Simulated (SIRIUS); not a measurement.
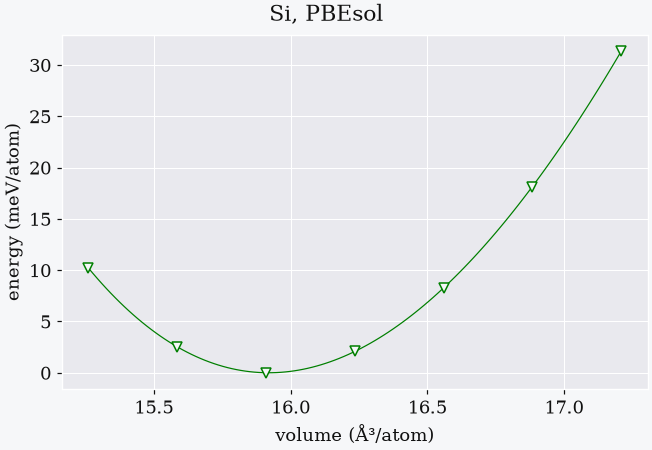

The figure shows the energy against volume for Si, space group Pm-3m (No. 221).

Structure:
```cif
data_structure
_symmetry_space_group_name_H-M 'P 1'
_symmetry_Int_Tables_number 1
_cell_length_a 2.5321
_cell_length_b 2.5321
_cell_length_c 2.5321
_cell_angle_alpha 90.000
_cell_angle_beta 90.000
_cell_angle_gamma 90.000
_cell_volume 16.23
loop_
_atom_site_label
_atom_site_type_symbol
_atom_site_fract_x
_atom_site_fract_y
_atom_site_fract_z
_atom_site_occupancy
Si1 Si 0.50000 0.50000 0.50000 1
```

Method: all-electron LAPW DFT, no spin polarisation; energies at scaled volumes of the given cell, shape and fractions fixed, counted from the fit's minimum, third-order Birch-Murnaghan fit (SIRIUS 7.12.0). Level: PBEsol.

```tsv
setting	value
k mesh	10×10×10
occupations	Fermi–Dirac
smearing width	0.05 eV
potentials	all electron FP LAPW
program settings	basis apw+lo standard, gk cutoff 3.41 1/bohr, pw cutoff 20 1/bohr
```

This calculation gives: equilibrium volume 15.92 Å³/atom and bulk modulus 111 GPa.

Now the level changes from PBEsol to PBE. Predict the effect.

The equilibrium volume rises from 15.92 to 16.28 Å³/atom (+2.3 %) and the bulk modulus falls from 111 to 103 GPa (−7.2 %).

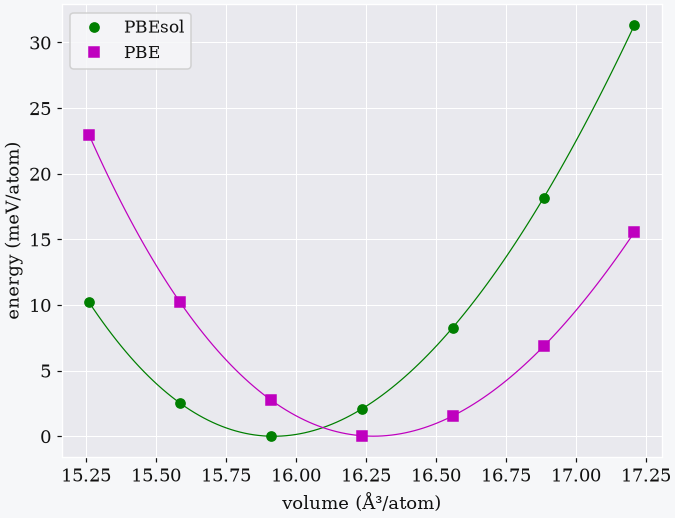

The two results together.

V0 and the bulk modulus come from third-order Birch–Murnaghan fits.

Wall-clock times: PBEsol equation of state, 80 s; PBE equation of state, 89 s. They ran on one thread of Arm Neoverse V1. Each time covers all that its run computed. The hosts were shared with other jobs, which can slow a run.
